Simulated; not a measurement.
**What a change does: single-point calculation on Mo**

System: Mo (P1, 8 atoms in the cell).
Method of run 1: DFT with PBE, PAW plane waves, Ueff = 2.44 eV on Mo d, spin-polarised.

The structure is a deliberately distorted cell. Text and figures count atoms from 1; the logs count them from 0 in places.

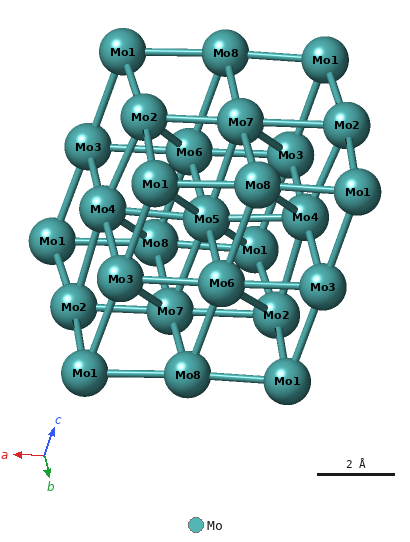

Fig. 1: The input geometry (ball-and-stick view of the cell of the calculation, set on other vectors, seen at an oblique angle; atoms are numbered from 1 in the order of the input).

**Input, run 1**
```yaml
crystal:
  lattice:
    - [-3.217628, 3.13956, 3.163872]
    - [3.187331, -3.150675, 3.14469]
    - [3.162047, 3.095094, -3.174986]
  atoms:
    - { symbol: Mo, position: [0.994363, 0.993585, 0.001032] }
    - { symbol: Mo, position: [0.029725, 0.014732, 0.510114] }
    - { symbol: Mo, position: [0.007983, 0.487865, 0.987424] }
    - { symbol: Mo, position: [0.985485, 0.49965, 0.488203] }
    - { symbol: Mo, position: [0.514687, 0.989007, 0.000532] }
    - { symbol: Mo, position: [0.4993, 0.992286, 0.50413] }
    - { symbol: Mo, position: [0.502782, 0.492064, 0.993137] }
    - { symbol: Mo, position: [0.500864, 0.50793, 0.497638] }
kpoints:
  mp_grid: { grid: [4, 4, 4], shift: [0.5, 0.5, 0.0] }
magnetization:
  spin_polarized: true
scf:
  occupations: { method: gaussian, width: 0.0437 }
hamiltonian:
  pseudopotentials: { kind: paw }
  xc: pbe
  hubbard: { projectors: atomic, sites: [{ species: Mo, l: d, u_eff: 2.44 }] }
basis:
  ecutwfc: 420
output:
  forces: true
  stress: true
  eigenvalues: true
```

Command:
```bash
dft run input.yaml --threads 1 --pin off --max-ram 2560MiB --backend cpu --events-out ev --progress --plain --runs-dir out
```

Hardware: 1 thread of an x86-64 CPU, shared host.

**Output, shortened to warnings, some set-up lines, iterations and results (run 1)**
```
Basis set: ecut = 420 eV, 2441 PW (Γ), exchange–correlation on 80×80×80 points (8 copies of the dense FFT grid, shifted against one another)
Symmetry: 1 space group operations
k-points: 32 of 64 (time reversal used)
Initial density: superposition of atomic densities (chi_scale 0.1, normalization cell)
[...]
SCF iter   1: F=—  HF=-39628.240316 eV  |F-HF|=—  |Δ(HF+E_count)|=         —  Δρ=5.27e-2 (↑5.27e-2 ↓5.27e-2)  dr2=1.37e1  dr2_m=0.00e0  M=0.000 μB ∫|m|=0.000 μB  β_m=0.30  …
SCF iter   2: F=—  HF=-39625.787717 eV  |F-HF|=—  |Δ(HF+E_count)|=    2.45e0  Δρ=3.83e-2 (↑3.83e-2 ↓3.83e-2)  dr2=7.04e0  dr2_m=0.00e0  M=0.000 μB ∫|m|=0.000 μB  β_m=0.65  …
SCF iter   3: F=—  HF=-39613.640158 eV  |F-HF|=—  |Δ(HF+E_count)|=    1.21e1  Δρ=6.04e-2 (↑6.04e-2 ↓5.28e-2)  dr2=2.49e-1  dr2_m=3.61e0  M=11.013 μB ∫|m|=11.013 μB  …
SCF iter   4: F=—  HF=-39621.507299 eV  |F-HF|=—  |Δ(HF+E_count)|=         —  Δρ=4.65e-2 (↑4.51e-2 ↓4.65e-2)  dr2=4.76e-2  dr2_m=2.38e0  M=2.095 μB ∫|m|=2.095 μB  β_m=0.65  …
SCF iter   5: F=—  HF=-39625.945120 eV  |F-HF|=—  |Δ(HF+E_count)|=    4.44e0  Δρ=2.23e-2 (↑2.11e-2 ↓2.23e-2)  dr2=1.42e-2  dr2_m=5.33e-1  M=0.952 μB ∫|m|=0.952 μB  β_m=0.82  …
[... 9 lines ...]
SCF iter   1: F=—  HF=-39626.874787 eV  |F-HF|=—  |Δ(HF+E_count)|=         —  Δρ=1.14e-6 (↑1.14e-6 ↓1.14e-6)  dr2=9.91e-9  dr2_m=0.00e0  M=0.000 μB ∫|m|=0.000 μB  …
SCF iter   2: F=—  HF=-39626.874795 eV  |F-HF|=—  |Δ(HF+E_count)|=   8.27e-6  Δρ=7.85e-5 (↑7.85e-5 ↓6.85e-5)  dr2=7.44e-5  dr2_m=7.10e-7  M=0.000 μB ∫|m|=0.034 μB  …
SCF iter   3: F=—  HF=-39626.874783 eV  |F-HF|=—  |Δ(HF+E_count)|=   1.18e-5  Δρ=2.28e-5 (↑2.24e-5 ↓2.28e-5)  dr2=1.95e-6  dr2_m=4.01e-7  M=0.000 μB ∫|m|=0.029 μB  …
SCF iter   4: F=—  HF=-39626.874787 eV  |F-HF|=—  |Δ(HF+E_count)|=   3.51e-6  Δρ=1.94e-6 (↑1.56e-6 ↓1.94e-6)  dr2=3.52e-8  dr2_m=6.82e-10  M=0.000 μB ∫|m|=0.001 μB  …
SCF iter   5: F=-39626.874787 eV  HF=-39626.874787 eV  |F-HF|=4.37e-11  |Δ(HF+E_count)|=  2.91e-11  Δρ=1.43e-7 (↑1.43e-7 ↓1.20e-7)  dr2=6.34e-11  dr2_m=9.64e-12  M=-0.000 μB …
an SCF along what the orbitals of the run's state read of its open shells (or to have them read: on a GPU, or by another smearing), with the run's symmetry operations kept, reached no lower state that the run goes on to. This is no proof of a minimum
SCF converged after 13 iterations
Magnetization: 0.0000 μB (56.0000 up, 56.0000 down)
Absolute magnetization: 0.0000 μB (∫|ρ↑−ρ↓|)
Spin contamination: 0.0000 ħ² per cell (⟨S²⟩ above its minimum at these occupations)
Per-site moments (μB) at R_I (Å): [(0.0, 1.0838682832381423), (0.0, 1.0640397538680173), (0.0, 1.105107402749549), (0.0, 1.0938718445734106), (0.0, 1.0838682832381423), (0.0, 1.0875544101773635), (0.0, 1.0640397538680173), (0.0, 1.0904668424992507)]
Free energy (F): -39626.874787 eV
Harris-Foulkes:  -39626.874787 eV  (|F-HF|=7.52e-9)
Internal energy: -39626.870203 eV  (E = F + TS)
E sigma→0 (E₀):  -39626.872495 eV
Entropy (-TS):   -0.004584 eV (-0.573 meV/atom)
Fermi energy:    20.827101 eV
--- Per-component energies (eV) ---
  E_band       = -452.667530
  E_kinetic    = 3534.034192
  E_local      = -6299.346551  (includes V_loc(G=0)·N_el)
  E_nonlocal   = 1144.321587
  E_hartree    = 2090.418620
  E_xc         = -1469.872469
  E_vxc        = -1834.728122  (∫ρ·V_xc dr)
  E_hubbard    = 20.867082  (on-site DFT+U / exact-exchange correction)
  E_vhub       = -24.635222  (the Hubbard potential's part of the band-sum identity)
  E_paw        = -25611.258986  (= ΣΔE_a)
  E_vpaw       = -1153.150960  (= ΣTr[D̂ρ^β])
  E_aug_tail   = 0.000344  (compensation charges beyond the density's cutoff)
  E_ewald      = -13036.034022
  E_smearing   = -0.004584  (= −TS)
  E_closure    = 0.000000  (closes the sum)
  Σ components = -39626.874787   (vs F -39626.874787, Δ=0.00e0)
--- Forces (eV/Å), atoms counted from 1 ---
  atom   1  Mo    -0.35780506     0.38594467     0.69078456
  atom   2  Mo    -0.32761156    -0.69107260    -1.25040846
  atom   3  Mo     0.87743747    -0.31128275    -0.07311112
  atom   4  Mo    -0.23290684     1.14464536     0.12098019
  atom   5  Mo     0.90310190    -0.62750749    -0.23484818
  atom   6  Mo    -0.53237033    -0.39587752     0.88794152
  atom   7  Mo     0.46328582    -0.01681894    -0.05932532
  atom   8  Mo    -0.79313250     0.51197220    -0.08201436
  max |Σ_I F_I| component: 2.93e-6 eV/Å
--- Stress (GPa, compression-positive) ---
       -4.324310       4.376365       0.910587
        4.376366       1.395366       0.961228
        0.910587       0.961228      -0.879750
  P = ⅓ Tr σ = -1.2696 GPa (-12.696 kbar)
Occupation matrices written to [file]
```

For run 2 the input was changed thus:
```diff
+  n_extra_bands: 32
-  pseudopotentials: { kind: paw }
+  pseudopotentials: { kind: nc }
```

How does run 2 compare with run 1?

The total energies belong to different models, so their difference says nothing on which is more stable or more accurate. The pressure goes from −1.27 to −1.90 GPa. The largest force goes from 1.466 to 1.612 eV/Å.

**Output, shortened to warnings, some set-up lines, iterations and results (run 2)**
```
Warning: basis.ecutwfc = 420 eV is below the records' recommended 1088.45545 eV, and the density's cutoff is lower with it unless basis.ecutrho_ratio is high enough to keep the records' density cutoff: compare with a run at a higher cutoff
Basis set: ecut = 420 eV, 2441 PW (Γ), exchange–correlation on 80×80×80 points (8 copies of the dense FFT grid, shifted against one another)
Symmetry: 1 space group operations
k-points: 32 of 64 (time reversal used)
Initial density: superposition of atomic densities (chi_scale 0.1, normalization cell)
[...]
SCF iter   1: F=—  HF=-15226.189137 eV  |F-HF|=—  |Δ(HF+E_count)|=         —  Δρ=7.31e-2 (↑7.31e-2 ↓7.31e-2)  dr2=1.92e1  dr2_m=0.00e0  M=0.000 μB ∫|m|=0.000 μB  β_m=0.30  …
SCF iter   2: F=—  HF=-15222.349928 eV  |F-HF|=—  |Δ(HF+E_count)|=    3.84e0  Δρ=4.94e-2 (↑4.94e-2 ↓4.94e-2)  dr2=8.77e0  dr2_m=0.00e0  M=0.000 μB ∫|m|=0.000 μB  β_m=0.61  …
SCF iter   3: F=—  HF=-15209.610692 eV  |F-HF|=—  |Δ(HF+E_count)|=    1.27e1  Δρ=6.21e-2 (↑6.21e-2 ↓5.33e-2)  dr2=2.67e-1  dr2_m=3.74e0  M=11.102 μB ∫|m|=11.102 μB  …
SCF iter   4: F=—  HF=-15217.509288 eV  |F-HF|=—  |Δ(HF+E_count)|=         —  Δρ=4.73e-2 (↑4.53e-2 ↓4.73e-2)  dr2=5.00e-2  dr2_m=2.42e0  M=2.154 μB ∫|m|=2.155 μB  β_m=0.61  …
SCF iter   5: F=—  HF=-15221.837759 eV  |F-HF|=—  |Δ(HF+E_count)|=    4.33e0  Δρ=2.47e-2 (↑2.32e-2 ↓2.47e-2)  dr2=1.66e-2  dr2_m=6.45e-1  M=1.000 μB ∫|m|=1.001 μB  β_m=0.81  …
SCF iter   6: F=—  HF=-15222.941687 eV  |F-HF|=—  |Δ(HF+E_count)|=    1.10e0  Δρ=2.86e-3 (↑1.90e-3 ↓2.86e-3)  dr2=1.83e-2  dr2_m=2.76e-3  M=0.119 μB ∫|m|=0.139 μB  β_m=0.89  …
SCF iter   7: F=—  HF=-15222.949041 eV  |F-HF|=—  |Δ(HF+E_count)|=   7.35e-3  Δρ=1.47e-3 (↑1.23e-3 ↓1.47e-3)  dr2=1.24e-2  dr2_m=4.90e-4  M=0.057 μB ∫|m|=0.069 μB  β_m=0.87  …
SCF iter   8: F=—  HF=-15222.949093 eV  |F-HF|=—  |Δ(HF+E_count)|=         —  Δρ=3.68e-4 (↑3.68e-4 ↓3.68e-4)  dr2=9.58e-4  dr2_m=0.00e0  M=0.000 μB ∫|m|=0.000 μB  β_m=0.87  …
SCF iter   9: F=—  HF=-15222.949187 eV  |F-HF|=—  |Δ(HF+E_count)|=   9.43e-5  Δρ=4.36e-4 (↑4.36e-4 ↓4.36e-4)  dr2=1.69e-3  dr2_m=0.00e0  M=0.000 μB ∫|m|=0.000 μB  β_m=0.87  …
SCF iter  10: F=—  HF=-15222.949035 eV  |F-HF|=—  |Δ(HF+E_count)|=   1.52e-4  Δρ=7.92e-5 (↑7.92e-5 ↓7.92e-5)  dr2=3.72e-5  dr2_m=0.00e0  M=0.000 μB ∫|m|=0.000 μB  β_m=0.93  …
SCF iter  11: F=—  HF=-15222.949026 eV  |F-HF|=—  |Δ(HF+E_count)|=   8.90e-6  Δρ=4.10e-5 (↑4.10e-5 ↓4.10e-5)  dr2=1.79e-5  dr2_m=0.00e0  M=0.000 μB ∫|m|=0.000 μB  β_m=0.74  …
SCF iter  12: F=-15222.949024 eV  HF=-15222.949024 eV  |F-HF|=1.65e-9  |Δ(HF+E_count)|=   1.72e-6  Δρ=4.55e-6 (↑4.55e-6 ↓4.55e-6)  dr2=5.19e-8  dr2_m=0.00e0  M=0.000 μB …
SCF 1 converged in 12 iterations: F = -15222.949024 eV  dr2 = 5.19e-8
SCF converged after 12 iterations
Magnetization: 0.0000 μB (56.0000 up, 56.0000 down)
Absolute magnetization: 0.0000 μB (∫|ρ↑−ρ↓|)
Spin contamination: 0.0000 ħ² per cell (⟨S²⟩ above its minimum at these occupations)
Per-site moments (μB) at R_I (Å): [(0.0, 1.0838682832381423), (0.0, 1.0640397538680173), (0.0, 1.105107402749549), (0.0, 1.0938718445734106), (0.0, 1.0838682832381423), (0.0, 1.0875544101773635), (0.0, 1.0640397538680173), (0.0, 1.0904668424992507)]
Free energy (F): -15222.949024 eV
Harris-Foulkes:  -15222.949024 eV  (|F-HF|=1.65e-9)
Internal energy: -15222.943944 eV  (E = F + TS)
E sigma→0 (E₀):  -15222.946484 eV
Entropy (-TS):   -0.005080 eV (-0.635 meV/atom)
Fermi energy:    21.192077 eV
--- Per-component energies (eV) ---
  E_band       = -405.984283
  E_kinetic    = 4768.880669
  E_local      = -8566.074164  (includes V_loc(G=0)·N_el)
  E_nonlocal   = 1920.517062
  E_hartree    = 1909.311995
  E_xc         = -2240.407401
  E_vxc        = -2323.186426  (∫ρ·V_xc dr)
  E_hubbard    = 20.861917  (on-site DFT+U / exact-exchange correction)
  E_vhub       = -24.740162  (the Hubbard potential's part of the band-sum identity)
  E_ewald      = -13036.034022
  E_smearing   = -0.005080  (= −TS)
  E_closure    = 0.000000  (closes the sum)
  Σ components = -15222.949024   (vs F -15222.949024, Δ=0.00e0)
--- Forces (eV/Å), atoms counted from 1 ---
  atom   1  Mo    -0.41617295     0.44369658     0.77653587
  atom   2  Mo    -0.32897312    -0.78018809    -1.37217698
  atom   3  Mo     0.95677558    -0.33790232    -0.07926468
  atom   4  Mo    -0.25426714     1.24269563     0.13495465
  atom   5  Mo     0.98366512    -0.67972761    -0.27371683
  atom   6  Mo    -0.58262850    -0.46694080     0.95143642
  atom   7  Mo     0.51247843     0.03383478    -0.04194834
  atom   8  Mo    -0.87087712     0.54453454    -0.09580882
  max |Σ_I F_I| component: 1.13e-5 eV/Å
--- Stress (GPa, compression-positive) ---
       -4.679212       4.490136       0.674800
        4.490136       0.708735       0.943746
        0.674800       0.943746      -1.727774
  P = ⅓ Tr σ = -1.8994 GPa (-18.994 kbar)
Occupation matrices written to [file]
```

**The two runs side by side**

| quantity | run 1 | run 2 |
| --- | --- | --- |
| outcome | converged | converged |
| free energy per atom (eV) | −4953.3593 | −1902.8686 |
| energy per atom, smearing taken to zero (eV) | −4953.3591 | −1902.8683 |
| net moment of the cell (μB) | 0.00 | 0.00 |
| absolute moment of the cell (μB) | 0.00 | 0.00 |
| pressure (GPa) | −1.27 | −1.90 |
| largest force (eV/Å) | 1.466 | 1.612 |
| irreducible k-points | 32 | 32 |
| plane waves at Γ | 2441 | 2441 |
| SCF iterations | – | 12 |
| wall time (shared host) | 3 min | 30 s |

For run 1: Warnings: spin is on but no starting moments are given. For run 2: Warnings: the cutoff is below the recommended one; spin is on but no starting moments are given; no lower state was ruled out.
